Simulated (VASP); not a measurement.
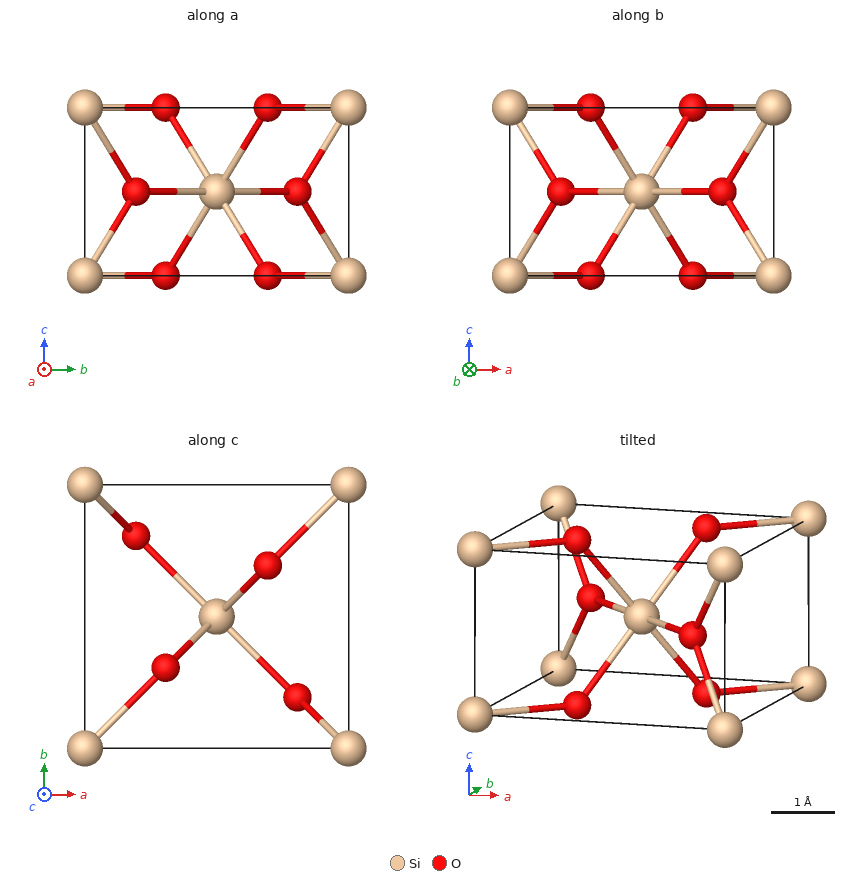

Shown here is a ball-and-stick view of the crystal, taken along the a axis, along the b axis, along the c axis and slightly off an axis. The edges of the conventional unit cell are marked.

Lattice parameters: a = 4.185 Å, b = 4.185 Å, c = 2.669 Å, α = 90.00°, β = 90.00°, γ = 90.00°.

Q: Express the structure as a table of Wyckoff sites, with free fractional coordinates to two decimals.

A: Space group P4_2/mnm (No. 136).
| atom | site | x | y | z |
| --- | --- | --- | --- | --- |
| Si | 2a | 0.00 | 0.00 | 0.00 |
| O | 4f | 0.31 | 0.31 | 0.00 |

The cell started as a structure type filled with these elements by a generator (whether the compound takes this form wasn't checked). Earlier steps of the study, as a rule a relaxation of our own, may have changed the cell and positions, so they can lie some per cent off the listed ones. It went into a calculation with VASP.

At this level of theory the run's own cell isn't at rest (stretched, at -4 GPa), so its distances can differ from those at equilibrium, the more so the softer the solid.

Time and hardware: the LDA single point behind this (6 atoms in its input) took 37 s on one MPI rank of Intel Xeon Platinum 8488C. Command: `mpirun -np 1 vasp_std`. The host was shared with other jobs.
